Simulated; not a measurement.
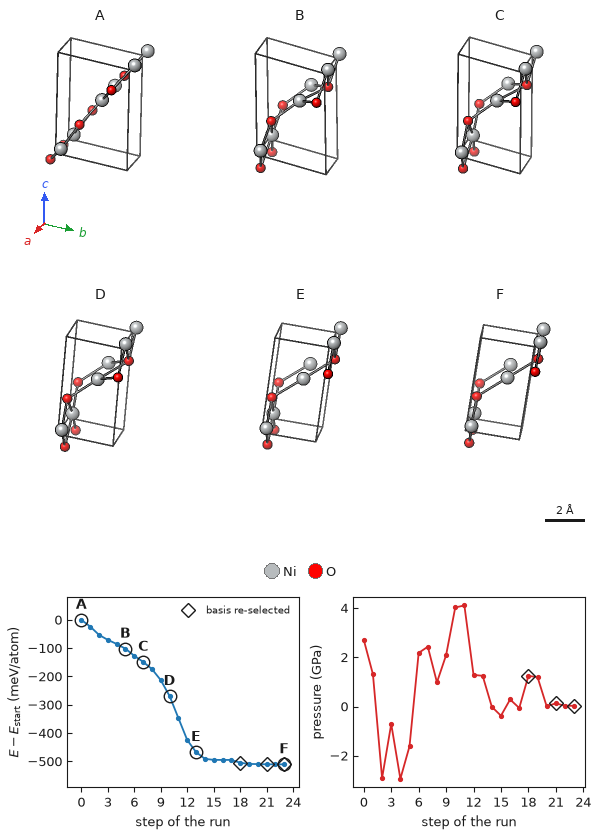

Frames of a relaxation of a crystal of NiO (a generated structure, set up in P1) (coarse preliminary run), marked on the history of the run. A ball-and-stick model of the cell of the calculation, seen slightly off an axis.

All numbers below come from DFT PBE, scalar-relativistic, plane waves, PAW. Set-up: plane-wave cutoff 420 eV; k-point mesh 8 × 6 × 4; occupations gaussian; smearing width 0.2 eV; no spin polarisation; cell and atoms relaxed; force threshold 0.025 eV/Å; at most 60 steps.

Describe the path.

The largest move relative to the cell is that of an O atom, 1.07 Å along [1 1 0]. Largest moves by element: O 1.07 Å, Ni 0.22 Å. The drawn cell changes as follows: a 2.814 → 2.831 Å (+0.6 %), b 3.838 → 2.827 Å (−26.3 %), c 5.299 → 5.016 Å (−5.3 %), α 103.3° → 90.0°, β 95.9° → 90.1°, γ 107.0° → 90.1°; the volume changes by −23.3 %. Some distances before and after: Ni–O 3.361 → 1.890 Å, Ni–O 1.930 → 3.399 Å, Ni–O 2.443 → 1.891 Å, Ni–O 1.732 → 1.889 Å. New bonds form: Ni–O (3.35 → 1.89 Å), Ni–O (3.36 → 1.89 Å). Bonds break: Ni–O (1.93 → 3.40 Å). Bond angles that change, for instance: Ni–O–Ni 163.9° → 116.2°, Ni–O–Ni 150.3° → 116.2°, O–Ni–O 156.8° → 180.0°. The space group (tolerance 0.01 Å) goes from P1 (No. 1) to P4_2/mmc (No. 131). Over 20 accepted moves (23 points after the start) the energy falls by 510 meV per atom. The largest force component goes from 2 to 0.0012 eV/Å. Pressure: 2.71 GPa at the start and 0.03 GPa at the end. At 3 points the geometry stayed and the basis and grid were re-selected for the new cell (energy shift of 10.0 meV per atom at most each time). Cost: 5.7 min on 1 thread of Intel(R) Xeon(R) Processor @ 2.70GHz (shared host), peak memory 0.42 GiB. From step 0 to 5: an O atom moves most (0.61 Å), volume −6.7 %, energy −102 meV per atom. From step 5 to 7: O atoms move most (0.16 Å), volume −12.3 %, energy −46.4 meV per atom. From step 7 to 10: an O atom moves most (0.22 Å), volume −11.0 %, energy −121 meV per atom. From step 10 to 13: an O atom moves most (0.23 Å), volume +3.1 %, energy −198 meV per atom. From step 13 to 23: an O atom moves most (0.13 Å), volume +2.0 %, energy −43.2 meV per atom.

```tsv
step	E − E(0), meV/atom	largest force component, eV/Å	pressure, GPa	volume, Å³/atom	note
0	0.00	2.0113	2.71	13.092	
1	-23.61	1.4738	1.31	13.165	
2	-53.04	0.2785	-2.91	13.549	
3	-70.78	0.2166	-0.71	13.265	
4	-85.05	0.2635	-2.94	12.905	
5	-102.00	0.4842	-1.62	12.220	
6	-127.00	0.8551	2.18	11.317	
7	-148.35	0.5180	2.43	10.719	
8	-173.93	0.4847	0.98	10.405	
9	-212.98	0.6124	2.09	9.923	
10	-269.31	0.9195	4.02	9.540	
11	-347.22	1.0411	4.11	9.502	
12	-424.74	0.4008	1.29	9.746	
13	-467.23	0.3030	1.25	9.838	
14	-490.91	0.1176	-0.01	9.948	
15	-494.64	0.0110	-0.37	9.967	
16	-494.79	0.0111	0.29	9.939	
17	-494.76	0.0023	-0.06	9.952	
18	-504.75	0.0139	1.24	9.952	same geometry, new basis
19	-508.96	0.0356	1.20	9.966	
20	-509.45	0.0026	0.01	10.027	
21	-510.27	0.0027	0.13	10.027	same geometry, new basis
22	-510.37	0.0010	0.03	10.036	
23	-510.41	0.0012	0.03	10.036	same geometry, new basis
```
